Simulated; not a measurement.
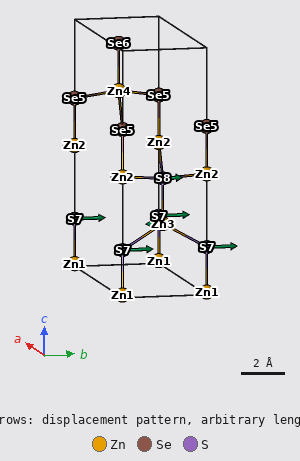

Phonons of crystalline Zn$_{2}$SeS (a generated structure), at the zone centre. The optical levels lie at 45 (×2), 50 (×2), 65 (×2), 120, 121, 180, 206 (×2), 209 (×2), 210, 218, 242 (×2), 246 (×2), 288, 315 cm⁻¹. One mode is drawn. The green arrows give the relative displacements of the atoms. A ball-and-stick model of the cell of the calculation, seen from a free direction.

Level of theory: DFT PBE, scalar-relativistic, plane waves, PAW. Set-up: plane-wave cutoff 420 eV; k-point mesh 12 × 12 × 2; occupations fixed; no spin polarisation.

Frequencies are those without the non-analytic (LO–TO) term.

> Which of these frequencies is the drawn mode's?

The level at 242 cm⁻¹. This is the E mode (doubly degenerate; one member of the set is drawn), optical level 11 of 14, counted from below, infrared- and Raman-active by symmetry. The Se atoms hardly move; all motion is along b; it stretches the S–Zn bonds (2.40 Å); the kinetic energy is shared as S 71 %, Zn 29 %. Its infrared intensity is 17 (D/Å)²/amu for the set.

Timing: the PBE phonon run behind this needed 26 min (wall time) on 4 threads of AMD EPYC 7R43 (Zen 3), with a peak memory of 3.6 GiB. The command was `dft run input.yaml --threads 4 --pin off --max-ram 8192MiB --backend cpu --events-out ev --progress --plain --runs-dir out`. The host was shared with other jobs. The program was a development build.
